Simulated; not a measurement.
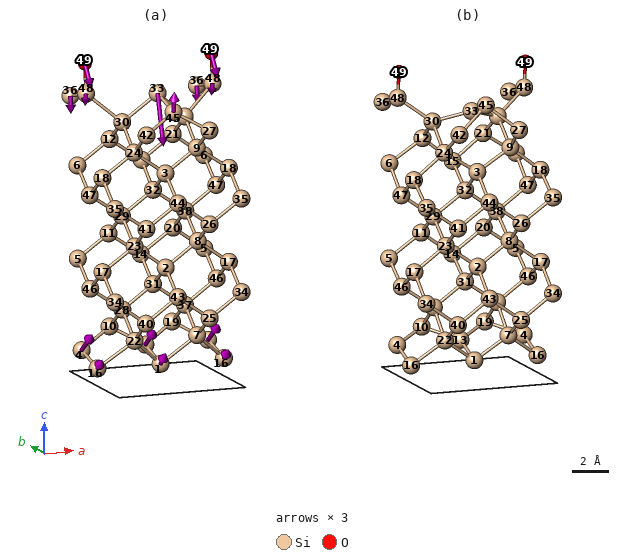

The structure of a slab of composition Si48O before (left) and after (right) a relaxation, at one scale. The purple arrows give the displacements, magnified 3 times.

A ball-and-stick model of the cell of the calculation, outlined in the plane, without the vacuum (origin shifted), seen slightly off an axis.

All numbers below come from DFT, PBEsol, PAW, plane waves.

Input
```yaml
crystal:
  lattice:
    - [5.432790, 5.432790, 0.000000]
    - [-5.432790, 5.432790, 0.000000]
    - [0.000000, 0.000000, 28.940171]
  atoms:
    - { symbol: Si, position: [0.997117, 0.094015, 0.231078] }
    - { symbol: Si, position: [0.998778, 0.995534, 0.428830] }
    - { symbol: Si, position: [0.998264, 0.999486, 0.616971] }
    - { symbol: Si, position: [0.495802, 0.409396, 0.252118] }
    - { symbol: Si, position: [0.502808, 0.505210, 0.429980] }
    - { symbol: Si, position: [0.497481, 0.500466, 0.616618] }
    - { symbol: Si, position: [0.248375, 0.998136, 0.288305] }
    - { symbol: Si, position: [0.252048, 0.994233, 0.476804] }
    - { symbol: Si, position: [0.247381, 0.001757, 0.663075] }
    - { symbol: Si, position: [0.750521, 0.498046, 0.289549] }
    - { symbol: Si, position: [0.744865, 0.502703, 0.475388] }
    - { symbol: Si, position: [0.751745, 0.498590, 0.664118] }
    - { symbol: Si, position: [0.999576, 0.408995, 0.252743] }
    - { symbol: Si, position: [0.999596, 0.504068, 0.429029] }
    - { symbol: Si, position: [0.006229, 0.501614, 0.617251] }
    - { symbol: Si, position: [0.498228, 0.094263, 0.232292] }
    - { symbol: Si, position: [0.499859, 0.997524, 0.429846] }
    - { symbol: Si, position: [0.501806, 0.003937, 0.617507] }
    - { symbol: Si, position: [0.246078, 0.501616, 0.288875] }
    - { symbol: Si, position: [0.254194, 0.501227, 0.476613] }
    - { symbol: Si, position: [0.251132, 0.500330, 0.663932] }
    - { symbol: Si, position: [0.754382, 0.997007, 0.287201] }
    - { symbol: Si, position: [0.754335, 0.998317, 0.475973] }
    - { symbol: Si, position: [0.748261, 0.996738, 0.663776] }
    - { symbol: Si, position: [0.249262, 0.746972, 0.335294] }
    - { symbol: Si, position: [0.250254, 0.752308, 0.523078] }
    - { symbol: Si, position: [0.248969, 0.748754, 0.710758] }
    - { symbol: Si, position: [0.754894, 0.248088, 0.336445] }
    - { symbol: Si, position: [0.753240, 0.253277, 0.523989] }
    - { symbol: Si, position: [0.754566, 0.250481, 0.711211] }
    - { symbol: Si, position: [0.998664, 0.252897, 0.382077] }
    - { symbol: Si, position: [0.998103, 0.249415, 0.570822] }
    - { symbol: Si, position: [0.999324, 0.160338, 0.768792] }
    - { symbol: Si, position: [0.502457, 0.749057, 0.382441] }
    - { symbol: Si, position: [0.500009, 0.744878, 0.569679] }
    - { symbol: Si, position: [0.502374, 0.653542, 0.747735] }
    - { symbol: Si, position: [0.250015, 0.248871, 0.335698] }
    - { symbol: Si, position: [0.251829, 0.246242, 0.524168] }
    - { symbol: Si, position: [0.249595, 0.252056, 0.712163] }
    - { symbol: Si, position: [0.745059, 0.746845, 0.334945] }
    - { symbol: Si, position: [0.749082, 0.747131, 0.524130] }
    - { symbol: Si, position: [0.750873, 0.747351, 0.711462] }
    - { symbol: Si, position: [0.998854, 0.748605, 0.382776] }
    - { symbol: Si, position: [0.999712, 0.746992, 0.570156] }
    - { symbol: Si, position: [0.000232, 0.840797, 0.747816] }
    - { symbol: Si, position: [0.501494, 0.249717, 0.383202] }
    - { symbol: Si, position: [0.495571, 0.244688, 0.570542] }
    - { symbol: Si, position: [0.502411, 0.337332, 0.768594] }
    - { symbol: O, position: [0.495144, 0.342571, 0.828711] }
kpoints:
  mp_grid: { grid: [3, 3, 1] }
hamiltonian:
  xc: pbesol
scf:
  occupations: { method: fermi_dirac, width: 0.01 }
relax:
  f_tol: 0.03
  max_steps: 80
  escape_saddle: false
  adjacent_minimum: "off"
output:
  forces: true
  eigenvalues: true
  populations: true
```

Launched with:
```bash
dft run in.yaml --threads 8 --pin off --max-ram 118750MiB --runs-dir r --events-out ev --progress --plain --backend cuda --devices 0, --max-vram 170GiB
```

Q: What changed between the two?

A: The energy falls by 3.860 eV per cell of the calculation in 16 geometry steps. Largest force component: 5.1 eV/Å at the start, 0.0058 eV/Å at the end. The atom that moves furthest relative to the structure's centre is Si33 (1.02 Å at 17° to the normal (−c side)). Largest moves by element: Si 1.02 Å, O 0.49 Å. The cell doesn't change. Some distances before and after: Si24–Si33 3.813 → 3.024 Å, Si9–Si33 3.805 → 3.024 Å, Si4–Si28 3.384 → 3.017 Å, Si33–Si39 2.623 → 2.319 Å. Among the angles between lasting bonds that change: Si33–Si30–Si48 101.2° → 128.1°, Si33–Si39–Si48 102.8° → 128.1°, Si30–Si33–Si39 93.3° → 117.7°.

The PBEsol relaxation behind this (49 atoms in its input) took 12 s of wall time on one NVIDIA GB200 GPU, with 8 threads of Arm Neoverse V2. The host was shared, so the time is rough. The program was a development build.
